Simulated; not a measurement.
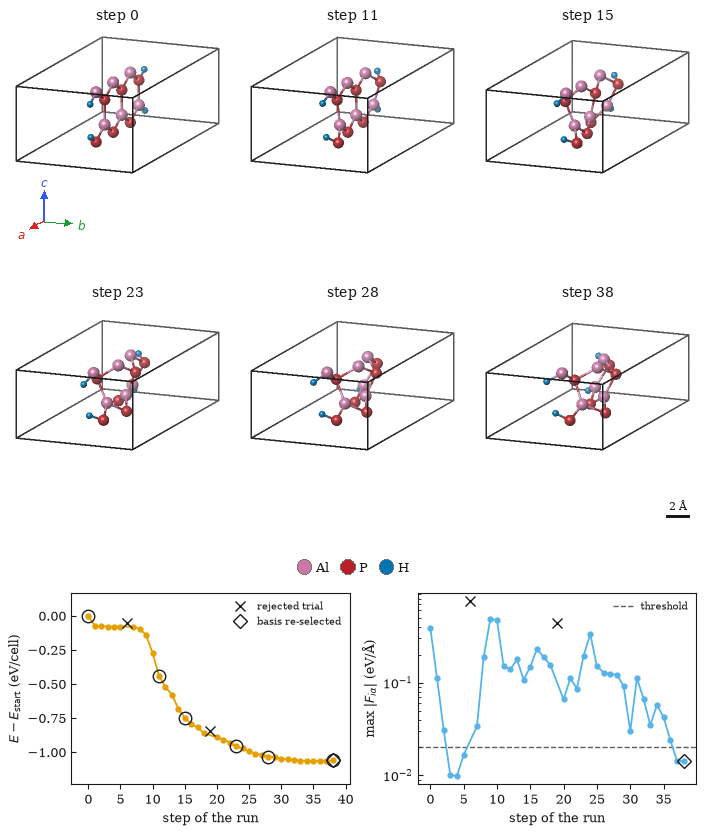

Frames of a relaxation of a wire of composition Al₃P₃H₂, marked on the history of the run. The picture is a ball-and-stick view of the cell of the calculation, with the vacuum cut short, seen slightly off an axis.

Case: armchair ribbon, 6 formula units a period, edges capped with H.

Theory: DFT PBE, scalar-relativistic, plane waves, PAW. Set-up: plane-wave cutoff 420 eV; k-point mesh 1 × 1 × 5; occupations gaussian; smearing width 0.05 eV; no spin polarisation; cell relaxed at fixed a, b, alpha, beta, gamma; force threshold 0.02 eV/Å; at most 45 steps.

What happens along the run?

Answer. The largest moves relative to the structure's centre, 2.47 Å, are those of H atoms. By element the largest moves are H 2.47 Å, P 2.25 Å, Al 1.40 Å. Along the periodic axis the drawn cell goes c 6.823 → 5.966 Å (−12.6 %). Some distances before and after: Al–P 2.274 → 2.329 Å, Al–P 2.274 → 2.307 Å, H–P 1.420 → 1.433 Å, Al–H 1.600 → 1.593 Å. Among the angles between lasting bonds that change: Al–P–Al 120.0° → 89.8°, Al–P–Al 120.0° → 90.8°, Al–P–H 120.0° → 94.0°. Over 35 accepted moves (38 points after the start) the energy falls by 1.059 eV per cell of the calculation. Largest force component: 0.39 eV/Å at the start, 0.014 eV/Å at the end. The line search rejected the trial steps at points 6, 19 of the run, counted from 0. The SCF was repeated once at an unchanged geometry on a basis and grid sized afresh for the cell, which shifted the energy by 5.7 meV per cell of the calculation at most. Energy changes below include the shifts from bases selected anew. From step 0 to 11: P atoms move most (0.67 Å), energy −0.437 eV per cell of the calculation. From step 11 to 15: P atoms move most (0.67 Å), energy −0.310 eV per cell of the calculation. From step 15 to 23: P atoms move most (0.93 Å), energy −0.209 eV per cell of the calculation. From step 23 to 28: H atoms move most (0.82 Å), energy −74.3 meV per cell of the calculation. From step 28 to 38: H atoms move most (0.72 Å), energy −28.8 meV per cell of the calculation.

```csv
step,"E − E(0), meV/atom","largest force component, eV/Å",note
0,0.00,0.3890,
1,-4.43,0.1126,
2,-4.76,0.0311,
3,-4.82,0.0101,
4,-4.84,0.0099,
5,-4.85,0.0166,
6,-3.13,0.7503,rejected
7,-4.89,0.0339,
8,-5.87,0.1877,
9,-8.70,0.4841,
10,-17.00,0.4734,
11,-27.34,0.1498,
13,-36.00,0.1779,
14,-42.45,0.1081,
16,-49.50,0.2322,
17,-51.05,0.1881,
19,-52.67,0.4431,rejected
20,-55.53,0.0659,
22,-58.03,0.0864,
23,-59.76,0.1955,
25,-62.01,0.1505,
26,-63.11,0.1286,
28,-64.40,0.1223,
29,-64.85,0.0913,
31,-65.66,0.1114,
32,-65.96,0.0672,
34,-66.40,0.0575,
35,-66.48,0.0423,
37,-66.56,0.0144,
38,-66.20,0.0142,"same geometry, new basis"
```

Cost: the PBE cell relaxation behind this (16 atoms in its input) took 2.4 min (wall time) on 4 threads of AMD EPYC 9R45 (Zen 5), with a peak memory of 1.4 GiB. The command was `dft run input.yaml --threads 4 --pin off --max-ram 11264MiB --backend cpu --events-out ev --progress --plain --runs-dir out`. The host was shared with other jobs. The program was a development build.
